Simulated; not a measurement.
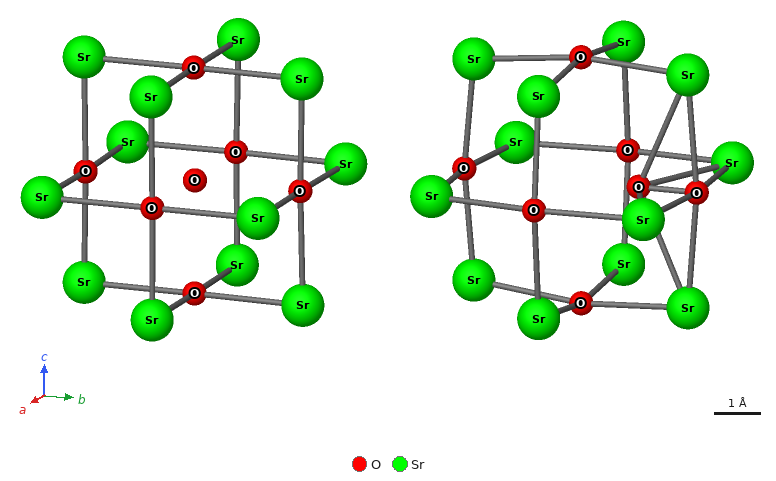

Two geometries of a defect cell of composition O33Sr31 (cell charge +3), drawn at one scale. One is the start of a relaxation, the other its converged end. The picture is a ball-and-stick view of the atoms within 4.2 Å of the atom that moves most (axes of the cell of the calculation (origin shifted)), seen slightly off an axis.

All numbers below come from an electronic-structure code, DFT, PBEsol, PAW, plane waves. (plane-wave cutoff 420 eV; k-point mesh 1 × 1 × 1; mesh shifted by (0.25, 0.25, 0.25); collinear spin; atoms relaxed in a fixed cell; force threshold 0.03 eV/Å; at most 80 steps)

**Which one is relaxed?**

The right one is the relaxed one. The atom that moves furthest is an O atom (1.31 Å along +b). Largest moves by element: O 1.31 Å, Sr 0.14 Å. The cell stays as it was. Among the contacts that change: O–O 2.491 → 1.354 Å, O–Sr 3.625 → 2.879 Å, O–Sr 3.603 → 2.903 Å, O–Sr 3.544 → 2.852 Å. New near contacts form, among them: O–O (2.49 → 1.35 Å), O–Sr (3.54 → 2.85 Å), O–Sr (3.57 → 2.88 Å), O–Sr (3.60 → 2.90 Å). After 15 geometry steps the energy has fallen by 3.529 eV per cell of the calculation. Largest force component: 1 eV/Å at the start, 0.01 eV/Å at the end. The program noted that the starting moments weren't kept. The run may lie on a higher electronic state than the lowest, so the end point isn't shown to be the ground-state structure.

Limits of the set-up: the cell is charged, on a uniform background, and energies carry no finite-size correction.

The PBEsol relaxation behind this (64 atoms in its input) took 44 s of wall time on one NVIDIA GB300 GPU, with 8 threads of Arm Neoverse V2. Command: `dft run in.yaml --threads 8 --pin off --max-ram 118750MiB --runs-dir r --events-out ev --progress --plain --backend cuda --devices 0,`. The host was shared with other jobs. The program was a development build.
